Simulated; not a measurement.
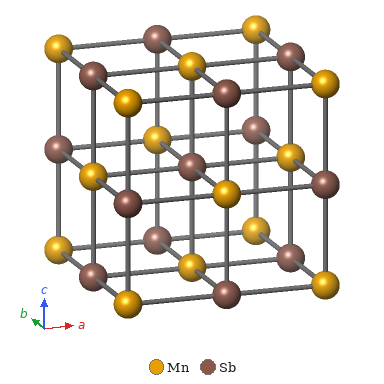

System: MnSb, space group Fm-3m (No. 225) (cell built by us, not taken from a database). The picture shows the conventional cell.

The given structure:
```
CELL_PARAMETERS angstrom
0.00000 2.78582 2.78582
2.78582 0.00000 2.78582
2.78582 2.78582 0.00000
ATOMIC_POSITIONS crystal
Mn 0.00000 0.00000 0.00000
Sb 0.50000 0.50000 0.50000
```

Calculation: periodic Kohn-Sham DFT of a crystal at fixed atoms, scaled to the stated factor times the given cell; pressure positive in compression, energy less spherical unpolarised free atoms. Level: PBE, collinear spin. The state reached is ferromagnetic.

| setting | value |
| --- | --- |
| method | all-electron LAPW |
| relativity | scalar |
| k mesh | 11×11×11 |
| occupations | Fermi–Dirac |
| smearing width | 0.03 eV |
| basis error target | 1 (meV/atom) |
| nucleus | Gaussian |

V(given) is 21.62 Å³/atom.

Predict the energy less free atoms, pressure and cell moment against V/V(given). The V/V(given) takes the values 0.96, 0.98, 1.00, 1.02, 1.04.

A third-order Birch–Murnaghan fit gives V0 = 21.64 Å³/atom, B0 = 60.3 GPa. The energy less free atoms is −6.6054 eV/atom at V/V(given) 0.96 and −6.6074 eV/atom at 1.04; the lowest computed point is at V/V(given) 1.00 (−6.6130 eV/atom), and no other minimum shows among the points. The pressure falls from 2.900 GPa at V/V(given) 0.96 to −2.079 GPa at 1.04, and changes sign near 1.00. The cell moment rises from 3.736 μB at V/V(given) 0.96 to 3.867 μB at 1.04.

```json
{"V/V(given)": "0.96", "energy less free atoms (eV/atom)": "-6.6054", "pressure (GPa)": "2.900", "cell moment (μB)": "3.736"}
{"V/V(given)": "0.98", "energy less free atoms (eV/atom)": "-6.6111", "pressure (GPa)": "1.378", "cell moment (μB)": "3.761"}
{"V/V(given)": "1.00", "energy less free atoms (eV/atom)": "-6.6130", "pressure (GPa)": "0.058", "cell moment (μB)": "3.789"}
{"V/V(given)": "1.02", "energy less free atoms (eV/atom)": "-6.6116", "pressure (GPa)": "-1.062", "cell moment (μB)": "3.829"}
{"V/V(given)": "1.04", "energy less free atoms (eV/atom)": "-6.6074", "pressure (GPa)": "-2.079", "cell moment (μB)": "3.867"}
```

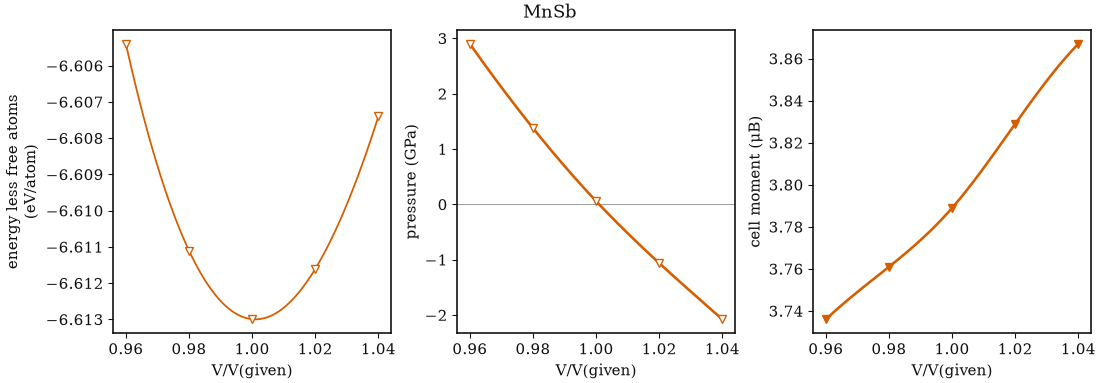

Note: no spin-orbit coupling on heavy atoms.

Timing: 5 timed runs behind this (inputs of 2 atoms) took 35 to 61 s of wall time each (median 36 s), on one thread of Arm Neoverse V2. Launch command: `dft run input.yaml --threads 1 --pin off --max-ram 3072MiB --backend cpu --events-out ev --progress --plain --runs-dir out`. The hosts were shared with other jobs. The program was a development build.
